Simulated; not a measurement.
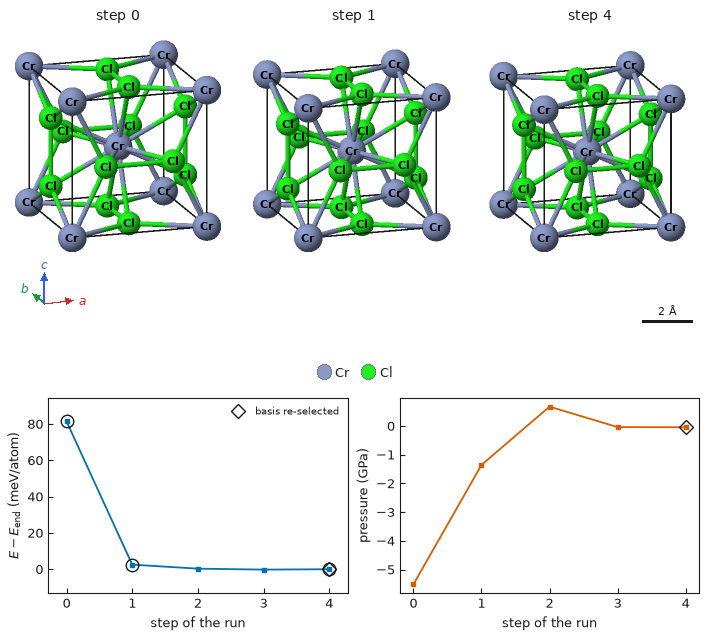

Frames of a relaxation of a crystal of CrCl3 (built on the A15_223 type) (coarse preliminary run), marked on the history of the run. A ball-and-stick model of the cell of the calculation, seen slightly off an axis.

Case: A15 type (Pm-3n, No. 223).

The calculation used an electronic-structure code, DFT PBE, scalar-relativistic, plane waves, PAW.

Input file:
```yaml
crystal:
  lattice:
    - [5.7404593683, 0.0, 0.0]
    - [0.0, 5.7404593683, 0.0]
    - [0.0, 0.0, 5.7404593683]
  atoms:
    - { symbol: Cr, position: [0.0, 0.0, 0.0], spin: 4.49 }
    - { symbol: Cr, position: [0.5, 0.5, 0.5], spin: 4.49 }
    - { symbol: Cl, position: [0.0, 0.5, 0.25], spin: -0.18 }
    - { symbol: Cl, position: [0.0, 0.5, 0.75], spin: -0.18 }
    - { symbol: Cl, position: [0.25, 0.0, 0.5], spin: -0.18 }
    - { symbol: Cl, position: [0.75, 0.0, 0.5], spin: -0.18 }
    - { symbol: Cl, position: [0.5, 0.75, 0.0], spin: -0.18 }
    - { symbol: Cl, position: [0.5, 0.25, 0.0], spin: -0.18 }
basis:
  ecutwfc: 420
kpoints:
  mp_grid: { grid: [4, 4, 4] }
hamiltonian:
  xc: pbe
scf:
  occupations: { method: gaussian, width: 0.1 }
  lower_state_search: "off"
output:
  forces: true
  stress: true
  eigenvalues: true
  populations: true
magnetization:
  spin_polarized: true
relax:
  adjacent_minimum: "off"
  f_tol: 0.04
  max_steps: 70
  cell: { stress_tol: 0.4 }
```

Run as
```bash
dft run input.yaml --threads 1 --pin off --max-ram 2560MiB --backend cpu --events-out ev --progress --plain --runs-dir out
```

### Describe the path.

The atoms keep their places relative to the cell (all moves are under 0.005 Å). The volume changes by −16.6 %, with a = b = c 5.740 → 5.404 Å (−5.9 %). Among the contacts that change: Cr1–Cl3 3.209 → 3.021 Å, Cl3–Cl4 2.870 → 2.702 Å. The space group stays Pm-3n (No. 223). After 3 accepted moves (4 points after the start) the energy has fallen by 81.4 meV per atom. All forces vanish by symmetry, so only the cell relaxes. Pressure: −5.52 GPa at the start and −0.04 GPa at the end. At 1 point the geometry stayed and the basis and grid were re-selected for the new cell (energy shift of 0.2 meV per atom at most each time). Cost: 71 s on 1 thread of Arm Neoverse V1, on a shared host, peak memory 0.52 GiB. Energy changes below include the shifts from bases selected anew. From step 0 to 1: volume −14.0 %, energy −78.9 meV per atom. From step 1 to 4: volume −3.0 %, energy −2.5 meV per atom.

| step | E − E(0), meV/atom | pressure, GPa | volume, Å³/atom | note |
| --- | --- | --- | --- | --- |
| 0 | 0.00 | -5.52 | 23.646 |  |
| 1 | -78.87 | -1.36 | 20.324 |  |
| 2 | -81.08 | 0.67 | 19.436 |  |
| 3 | -81.61 | -0.04 | 19.722 |  |
| 4 | -81.40 | -0.04 | 19.722 | same geometry, new basis |
